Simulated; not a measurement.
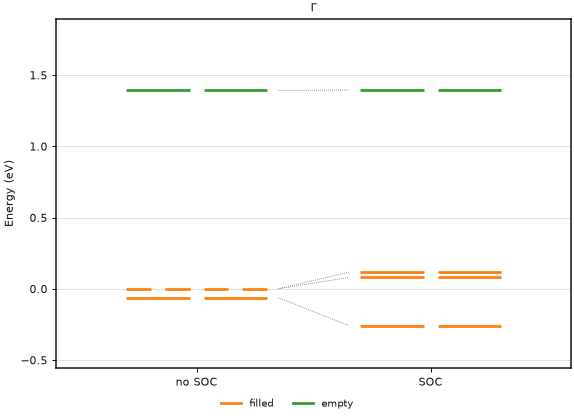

Levels at Γ, each bar one state with spin counted. Zero is the valence top without spin-orbit coupling, and the two sets are aligned on the mean of the six top valence states at Γ.

System: wurtzite CdSe, space group P6_3mc (No. 186), 4 atoms in the cell, relaxed with r2SCAN, then under −4 % hydrostatic strain; a = 4.167 Å, c = 6.794 Å (hexagonal axes). Run without spin-orbit coupling: r2SCAN, built-in PAW set, 12×12×4 k mesh, 500 eV cutoff, fixed occupations. Run with it: r2SCAN, built-in PAW set, 12×12×4 k mesh, 500 eV cutoff, Fermi-Dirac smearing of 0.02 eV. Neither carries moments.

Question: How does spin-orbit coupling change the valence top at Γ?

Answer: Without it a twofold level lies 0.063 eV above a single one. The coupling mixes them into three pairs, the lower two 0.037 and 0.375 eV under the top one.

Question: What happens to the direct gaps?

Answer: The vertical gap goes from 1.39 to 1.28 eV at Γ.

Question: And the smallest gap over all k points computed?

Answer: It narrows from 1.39 eV (valence top at Γ, conduction bottom at Γ) to 1.28 eV.

The PAW data sets were made with another functional. LDA, GGA and most meta-GGA functionals understate gaps.

Of two timed runs behind this (inputs of 4 atoms), the shorter took 14 s of wall time and the longer 18 s, on 2 threads of AMD EPYC 7R13 (Zen 3), plus one NVIDIA H100 GPU for one of the runs. Of these: r2SCAN single point, 18 s on 2 threads. The hosts were shared, and the program was a development build.
